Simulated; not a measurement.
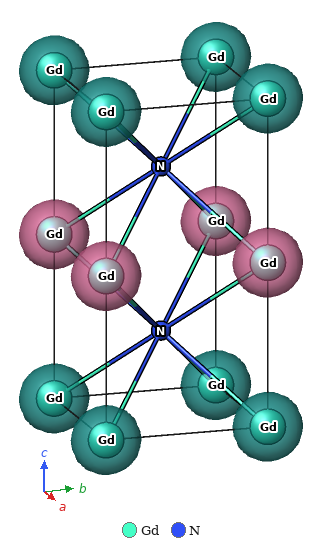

GdN. Isosurfaces of the magnetisation density (up minus down) at +2 (teal) and −2 e/Å³ (pink), seen slightly off an axis. Sticks mark near contacts.

Space group Pm-3m (the run itself found P4/mmm); started from the CsCl prototype, which need not be the ambient phase; the SCF solution may not be the lowest one; the program warned that another magnetic order may lie lower; spin-polarised.

These are results of DFT r2SCAN, scalar-relativistic, plane waves, PAW, not measurements.

```cif
data_structure
_symmetry_space_group_name_H-M 'P 1'
_symmetry_Int_Tables_number 1
_cell_length_a 3.0189
_cell_length_b 3.0189
_cell_length_c 6.0378
_cell_angle_alpha 90.000
_cell_angle_beta 90.000
_cell_angle_gamma 90.000
_cell_volume 55.03
loop_
_atom_site_label
_atom_site_type_symbol
_atom_site_fract_x
_atom_site_fract_y
_atom_site_fract_z
_atom_site_occupancy
Gd1 Gd 0.00000 0.00000 0.00000 1
N1 N 0.50000 0.50000 0.25000 1
Gd2 Gd 0.00000 0.00000 0.50000 1
N2 N 0.50000 0.50000 0.75000 1
```

> Which atoms carry the moments, and with what signs?

The largest spin moments sit on Gd: +6.9 μB and −6.9 μB in one cell of 4 atoms: antiferromagnetic in this solution, which needn't be the ground state, with some nearest magnetic neighbours parallel and some opposed. The cell of the calculation (4 atoms) carries 0.0 μB of net spin moment.

The r2SCAN single point behind this (4 atoms in its input) needed 44 s of wall time on 2 threads of Arm Neoverse V2, with a peak memory of 0.82 GiB. The command was `dft run input.yaml --threads 2 --pin off --max-ram 2662MiB --backend cpu --events-out ev --progress --plain --runs-dir out`. The host was shared with other jobs. The program was a development build.
